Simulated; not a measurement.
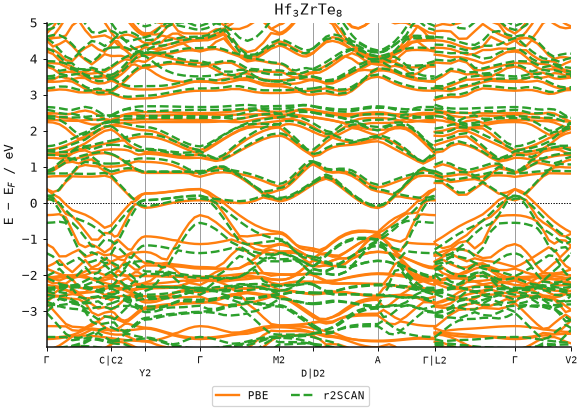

Band structures of Hf3ZrTe8, space group C2/m, 12 atoms in the cell, by two methods on the same cell. Each is counted from its own Fermi level.

Question: How do the methods compare?

Answer: Both give a metal. The 10 bands that come within 1 eV of the Fermi level differ by 0.15 eV on average and by 0.28 eV at most (between Γ and C).

Settings. PBE: DFT PBE, scalar-relativistic, plane waves, PAW, no spin polarisation, 6×6×6 k mesh, 420 eV cutoff, Gaussian smearing of 0.1 eV. r2SCAN: DFT r2SCAN, scalar-relativistic, plane waves, PAW, no spin polarisation, 6×6×6 k mesh, 500 eV cutoff.

The structure is an invented one, so it need not be a known or stable phase. Spin-orbit coupling is left out, which matters for Hf.

Run times: of two timed runs behind this (inputs of 12 atoms), the shorter took 3.5 min of wall time and the longer 6.6 min, on 4 threads of Intel Xeon Platinum 8375C (Ice Lake). The hosts were shared, and the program was a development build.
